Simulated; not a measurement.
## Energy of CaF2 along an even scaling of the cell

System: CaF2 (3 atoms in the cell).
Method: DFT PBEsol, scalar-relativistic, plane waves, PAW, no spin polarisation.

The 7 runs differ only in the geometry, by an even scaling of the cell at fixed fractional positions.

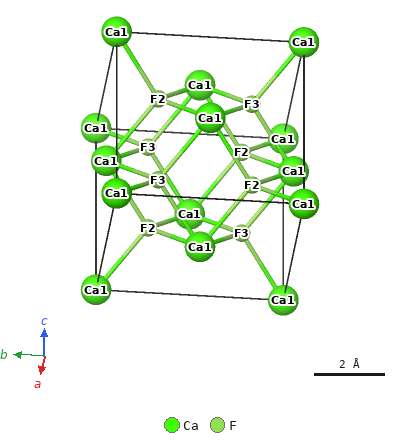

Figure 1. The structure of run 4 (ball-and-stick view of the cell 4 times as large as that of the calculation, set on its symmetry axes, seen at an oblique angle; atoms are numbered from 1 in the order of the input). An atom can appear more than once, as a periodic image.

### Input of run 4
```yaml
crystal:
  lattice:
    - [0.0, 2.7196852869, 2.7196852869]
    - [2.7196852869, 0.0, 2.7196852869]
    - [2.7196852869, 2.7196852869, 0.0]
  atoms:
    - { symbol: Ca, position: [0.0, 0.0, 0.0] }
    - { symbol: F, position: [0.25, 0.25, 0.25] }
    - { symbol: F, position: [0.75, 0.75, 0.75] }
basis:
  ecutwfc: 420
  ecutrho_ratio: 4
kpoints:
  mp_grid: { grid: [8, 8, 8] }
hamiltonian:
  xc: pbesol
scf:
  occupations: { method: gaussian, width: 0.05 }
output:
  forces: true
  stress: true
  eigenvalues: true
```

Command:
```bash
dft run input.yaml --threads 4 --pin off --max-ram 8192MiB --backend cpu --events-out ev --progress --plain --runs-dir out
```

Lattice vectors (Å) and fractional positions of run 4:
```
   0.000000    2.719685    2.719685
   2.719685    0.000000    2.719685
   2.719685    2.719685    0.000000
Ca  0.000000  0.000000  0.000000
F   0.250000  0.250000  0.250000
F   0.750000  0.750000  0.750000
```

Run 6 differs from it as follows:
```diff
-    - [0.0, 2.7196852869, 2.7196852869]
-    - [2.7196852869, 0.0, 2.7196852869]
-    - [2.7196852869, 2.7196852869, 0.0]
+    - [0.0, 2.7312487411, 2.7312487411]
+    - [2.7312487411, 0.0, 2.7312487411]
+    - [2.7312487411, 2.7312487411, 0.0]
```

### Results, with one run withheld

```csv
run,volume per atom (Å³),"free energy per atom, from the lowest run given (meV)",pressure (GPa),gap on the mesh (eV)
1,12.741,6.12,3.88,7.49
2,13.006,1.46,1.83,7.37
3,13.272,0.00,0.00,7.25
4,13.411,0.43,−0.88,7.19
5,13.537,1.32,−1.63,7.13
6,13.583,?,?,?
7,13.802,5.30,−3.10,7.02
```

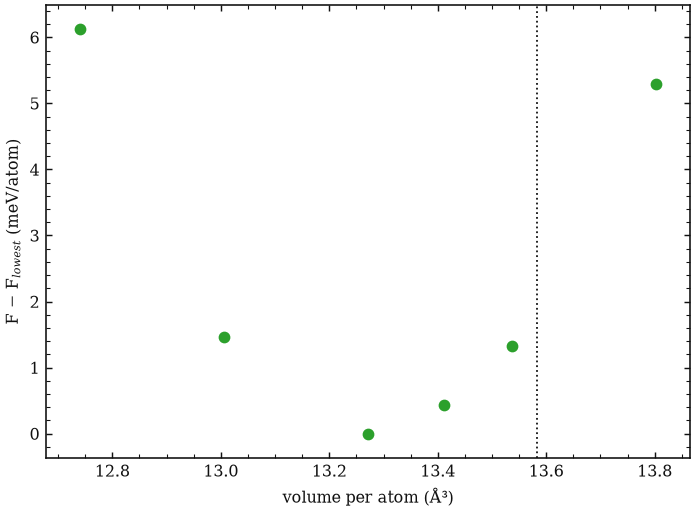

Figure 2. Free energy per atom of the runs given; the dotted line marks run 6.

Estimate the energy of run 6 from the others.

A cubic polynomial in V^(−2/3) (the Birch–Murnaghan form), fitted to the 6 runs given, misses them by at most 0.05 meV per atom. With x = V^(−2/3) − 0.17826 Å⁻², it reads F = 0.0015418 − 67.87 x + 2.5138e+05 x² + 2.6353e+05 x³ (meV per atom). At run 6 it gives 1.87 meV per atom, and the run itself gives 1.81. The slope of the fit gives a pressure −dF/dV of −1.89 GPa there, and the run prints −1.90 GPa. The fit has its minimum at 13.272 Å³ per atom, where V d²F/dV² gives 85.9 GPa: the bulk modulus at this level, since symmetry fixes the shape and the positions. The gap on the mesh goes, without turning, from 7.49 eV in run 1 to 7.02 eV in run 7; run 6 has 7.11 eV. These are gaps of this functional on this mesh, which can miss the band edges; they aren't the measured gap.

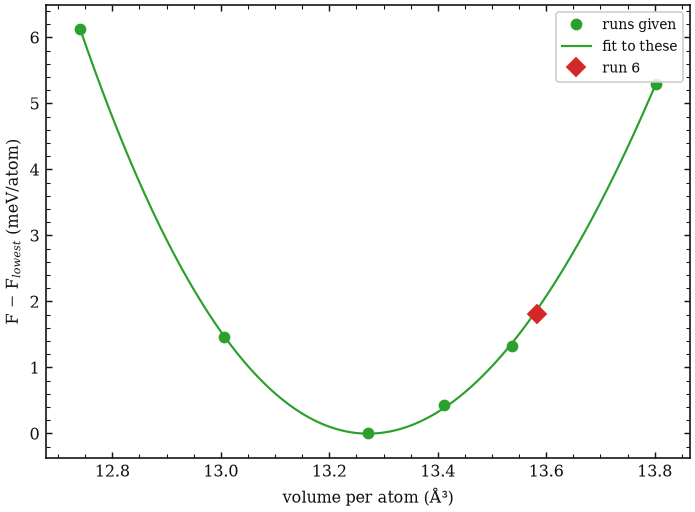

Figure 3. The fit and the withheld run.

### Output, shortened to warnings, some set-up lines, iterations and results (run 6)
```
Basis set: ecut = 420 eV, 821 PW (Γ), exchange–correlation on 54×54×54 points (8 copies of the dense FFT grid, shifted against one another)
Symmetry: 48 space group operations
k-points: 29 of 512
Initial density: superposition of atomic densities (neutral atoms: chi_scale 0, normalization atom), corrected by the library's trained network
[...]
SCF iter   1: F=—  HF=-3400.897001 eV  |F-HF|=—  |Δ(HF+E_count)|=         —  Δρ=1.36e-2  dr2=4.72e-2  ethr=1.77e-3  ⟨swp⟩=6.7  Hψ=2841  notcnv=0
SCF iter   2: F=—  HF=-3400.884333 eV  |F-HF|=—  |Δ(HF+E_count)|=   1.27e-2  Δρ=5.98e-3  dr2=7.96e-3  ethr=1.97e-4  ⟨swp⟩=2.1  Hψ=1130  notcnv=0
SCF iter   3: F=—  HF=-3400.881919 eV  |F-HF|=—  |Δ(HF+E_count)|=   2.41e-3  Δρ=7.61e-4  dr2=1.62e-4  ethr=3.31e-5  ⟨swp⟩=2.0  Hψ=793  notcnv=0
SCF iter   4: F=—  HF=-3400.881942 eV  |F-HF|=—  |Δ(HF+E_count)|=   2.28e-5  Δρ=2.65e-4  dr2=8.22e-6  ethr=6.77e-7  ⟨swp⟩=2.8  Hψ=812  notcnv=0
SCF iter   5: F=—  HF=-3400.881802 eV  |F-HF|=—  |Δ(HF+E_count)|=   1.40e-4  Δρ=4.14e-5  dr2=5.12e-7  ethr=3.42e-8  ⟨swp⟩=2.0  Hψ=725  notcnv=0
SCF iter   6: F=-3400.881802 eV  HF=-3400.881802 eV  |F-HF|=2.62e-9  |Δ(HF+E_count)|=   4.40e-8  Δρ=5.36e-6  dr2=6.88e-9  ethr=4.17e-10  ⟨swp⟩=5.0  Hψ=2165  notcnv=0
SCF 1 converged in 6 iterations: F = -3400.881802 eV  dr2 = 6.88e-9
SCF converged after 6 iterations
Free energy (F): -3400.881802 eV
Harris-Foulkes:  -3400.881802 eV  (|F-HF|=2.62e-9)
Internal energy: -3400.881802 eV  (E = F + TS)
E sigma→0 (E₀):  -3400.881802 eV
Fermi energy:    6.765868 eV
--- Per-component energies (eV) ---
  E_band       = -187.861963
  E_kinetic    = 691.813603
  E_local      = -1785.656441  (includes V_loc(G=0)·N_el)
  E_nonlocal   = 211.833082
  E_hartree    = 632.876952
  E_xc         = -294.559060
  E_vxc        = -375.090946  (∫ρ·V_xc dr)
  E_paw        = -1224.156052  (= ΣΔE_a)
  E_vpaw       = -196.521360  (= ΣTr[D̂ρ^β])
  E_aug_tail   = 0.004041  (compensation charges beyond the density's cutoff)
  E_ewald      = -1633.241606
  E_core_change = 0.203680  (= ΣΔE_core)
  E_smearing   = -0.000000  (= −TS)
  E_closure    = -0.000000  (closes the sum)
  Σ components = -3400.881802   (vs F -3400.881802, Δ=0.00e0)
--- Forces (eV/Å), atoms counted from 1 ---
  atom   1  Ca    -0.00000000    -0.00000000    -0.00000000
  atom   2  F     -0.00000000     0.00000000    -0.00000000
  atom   3  F     -0.00000000     0.00000000     0.00000000
  max |Σ_I F_I| component: 9.25e-18 eV/Å
--- Stress (GPa, compression-positive) ---
       -1.897138      -0.000000       0.000000
        0.000000      -1.897138       0.000000
        0.000000      -0.000000      -1.897138
  P = ⅓ Tr σ = -1.8971 GPa (-18.971 kbar)
```

Timing: 7 timed runs behind this (PBEsol single point; inputs of 3 atoms) needed 0.53 to 0.65 s of wall time each (median 0.55 s), on 4 threads of Arm Neoverse V1. The hosts were shared, and the program was a development build.
